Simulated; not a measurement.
**Ta2O5: density, localisation and related maps**

```xyz
21
Lattice="6.5669 0.0000 0.0000 -3.2835 5.6871 0.0000 0.0000 0.0000 7.8754" Properties=species:S:1:pos:R:3 pbc="T T T"
Ta    0.0000    0.0000    1.8128
Ta    3.2835    1.8957    4.4379
Ta    0.0000    3.7914    7.0631
Ta    3.2835    1.8957    0.8124
Ta    0.0000    3.7914    3.4376
Ta    0.0000    0.0000    6.0627
O     0.0000    0.0000    0.0000
O     3.2835    1.8957    2.6251
O     0.0000    3.7914    5.2503
O     0.0000    3.7914    1.3126
O     0.0000    0.0000    3.9377
O     3.2835    1.8957    6.5628
O     3.2834    3.7914    1.3126
O     3.2835    0.0000    3.9377
O     0.0000    1.8957    6.5628
O     1.6417    0.9479    1.3126
O    -1.6417    2.8436    3.9377
O     1.6418    4.7393    6.5628
O     4.9252    0.9479    1.3126
O     1.6417    2.8436    3.9377
O    -1.6417    4.7393    6.5628
```

Space group R-3m; a structure generated by program, which may or may not match a known phase.

Computed with DFT PBE, scalar-relativistic, plane waves, PAW.

In a PAW calculation such maps are meaningful between the atoms, not at the nuclei.

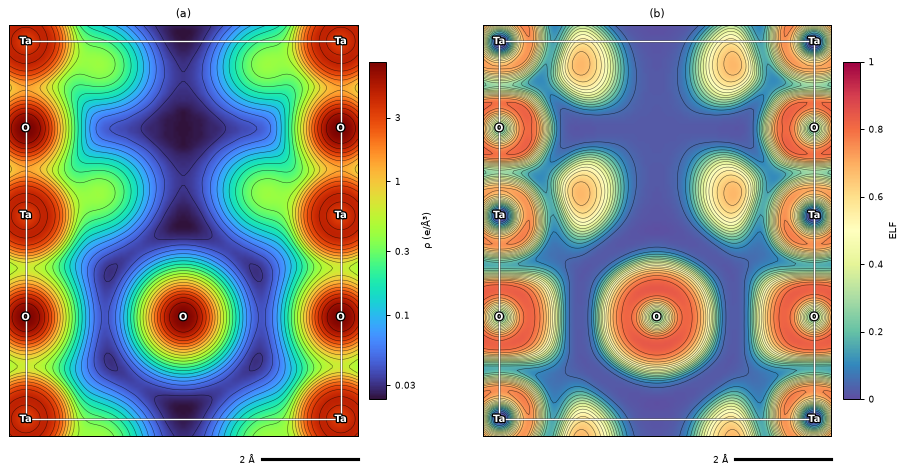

Figure 1. (a) valence charge density (pseudo); (b) ELF on the (100) plane of the conventional cell.

### Describe what can be read from this map.

The section cuts through Ta and O sites.
Atoms just off the plane (O, 0.9 Å away) can leave unmarked features too.
Ta–O (1.81 Å): the density is about 1.4 e/Å³ at the midpoint; the ELF peaks at about 0.80 in the valence shell of O, 0.5 Å from its nucleus, and drops to about 0.30 between the two atoms (no shared electron pair shows on this line).
Between the atoms the lowest density in this plane is 0.02 e/Å³.
The features right at Ta lie inside the PAW spheres, where the map follows smoothed inner orbitals and isn't to be read closely.

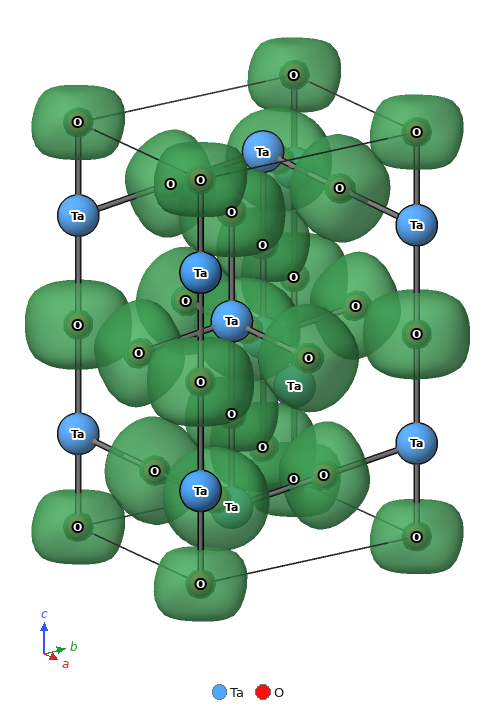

Figure 2. Isosurface of the electron localisation function at 0.6 (green), seen slightly off an axis. Core shells and regions of very low density are left out. Sticks mark near contacts.

### Identify the bonds, lone pairs and shells in this picture.

The surface consists of 15 regions wrapped around O (the valence shell of each), counted in one cell of 21 atoms. Any copies at cell faces, edges or corners count once.


 Ta–O (1.96 Å): the ELF peaks at about 0.80 in the valence shell of O, 0.6 Å from its nucleus, and drops to about 0.25 between the two atoms; no shared electron pair shows on this line.

### Does the calculation make it a metal, or give it a gap?

It is gapped, with a Kohn–Sham gap of 0.67 eV at the computed k-points, an upper bound to the gap of this method.

Time and hardware: the PBE cell relaxation behind this (7 atoms in its input) took 53 s on one thread of Intel Xeon at 2.5 GHz (Skylake/Cascade Lake), with a peak memory of 0.43 GiB. Launch command: `dft run input.yaml --threads 1 --pin off --max-ram 2560MiB --backend cpu --events-out ev --progress --plain --runs-dir out`. The host was shared with other jobs. The program was a development build.
